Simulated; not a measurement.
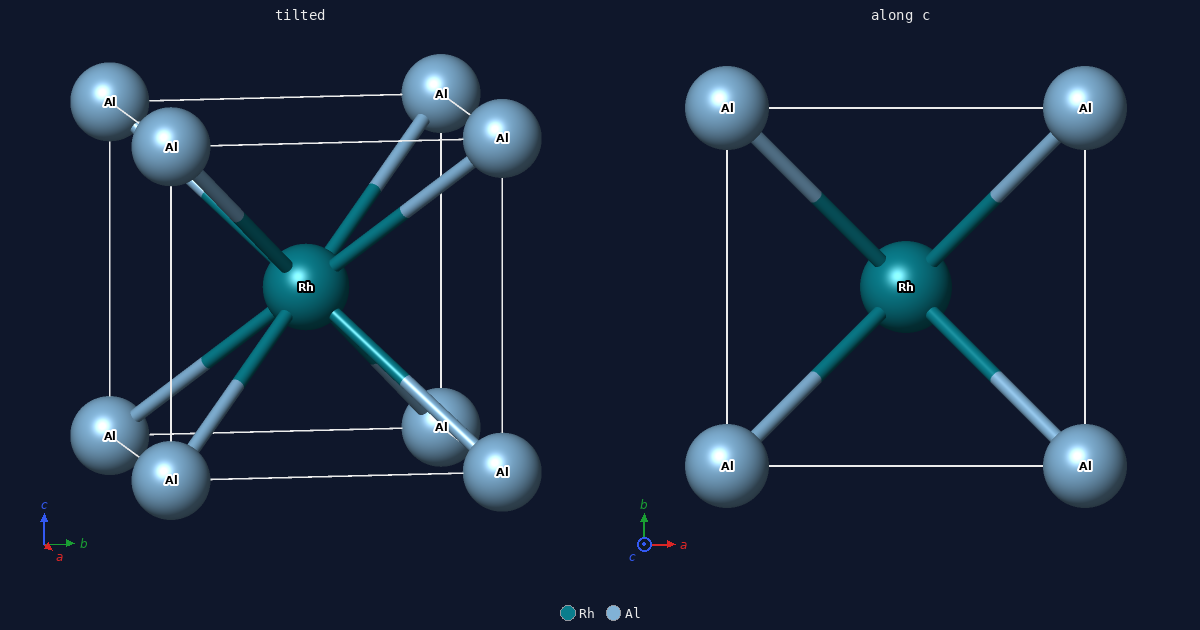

This ball-and-stick model is shown slightly off an axis and along the c axis. Atoms at the boundary of the conventional unit cell (the box) are drawn once for each face, edge or corner they touch. Cell: a = 3.01 Å, b = 3.01 Å, c = 3.01 Å, α = 90.00°, β = 90.00°, γ = 90.00°.

The structure is a generated cell, made by putting these elements into a known structure type (the compound may or may not exist in this form); no relaxation was done. A calculation with the program used it as input.

### What is this?

Composition: AlRh. The atoms follow space group Pm-3m (No. 221); the Bravais lattice is primitive cubic. The structure type is caesium chloride (CsCl, B2) type. There are 2 atoms in the cell: 1 Al, 1 Rh. Each Rh has eight Al in a cubic arrangement at about 2.6 Å. Each Al atom is coordinated by eight Rh in a cubic arrangement at about 2.6 Å. Some metal-metal contacts may not be counted. The bonds build a three-dimensional framework.

Results below were computed with DFT, PAW plane waves, PBE, spin-orbit; the settings were a basis cut at 420 eV, an 11×11×11 k-point grid, Fermi-Dirac smearing of 0.085 eV, no moments seeded, so the run stays non-magnetic, spinor wavefunctions.

### How large a gap does the method give, if there is one?

No gap: in this calculation bands cross the Fermi level.

### How charged are the atoms, by the Bader scheme?

Al +1.91 e; Rh -1.91 e.

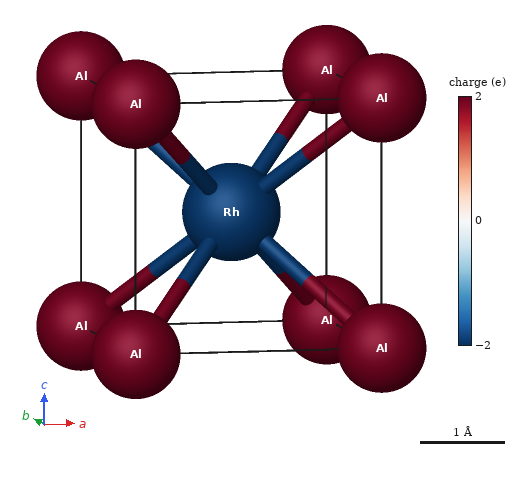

The atoms coloured by those charges. The run's cell of 2 atoms is drawn.

### Is this the optimised geometry for these settings?

No. All forces vanish to within 0.01 eV/Å. The pressure is -2.4 GPa, so the cell would contract.

Time and hardware: the run behind this (2 atoms in its input) took 25 s of wall time on 2 threads (processor not recorded). The program was a development build.
